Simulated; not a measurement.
System: Zr₃Si.

How it was computed, with an electronic-structure code: a formula put on the sites of a structure type, uncorrected energy per atom over the elements' standard states (H N O F Cl as gases), plane-wave PAW DFT, cell and atoms relaxed at 0 K and 0 GPa, spin start parallel or as listed, metals to 4 meV/atom. Level: PBE, no spin polarisation.

- wave cutoff: 420 eV

The names give the starting types; a cell can relax into another structure.

Describe the result: the formation energy of each starting structure type. The cases: TiAl3 (D0_22); Cu3Pd type; Cu3Au (L1_2).

The same space group, volume and energy are reached by Cu3Au (L1_2) and Cu3Pd type (No. 221). The lowest are Cu3Pd type and Cu3Au (L1_2), which are equal within what the calculation resolves; TiAl3 (D0_22) is 0.049 eV/atom higher.

```csv
starting structure type,formation energy (eV/atom),volume per atom (Å³),final space group number
TiAl3 (D0_22),-0.319,20.28,139
Cu3Pd type,-0.368,19.99,221
Cu3Au (L1_2),-0.368,19.99,221
```

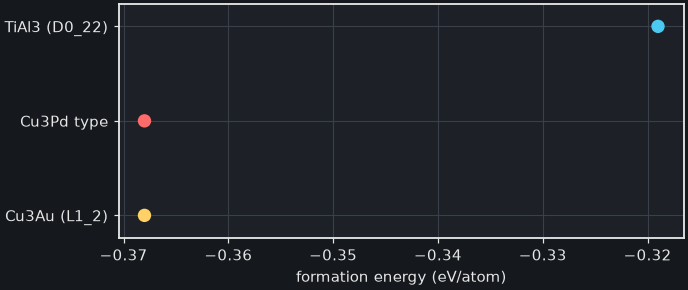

Run times: 3 timed runs behind this (PBE cell relaxation; inputs of 4 atoms) took 49 s to 3.1 min of wall time each, on one thread of Intel Xeon Platinum 8259CL (Skylake/Cascade Lake). The hosts were shared with other jobs. The program was a development build.
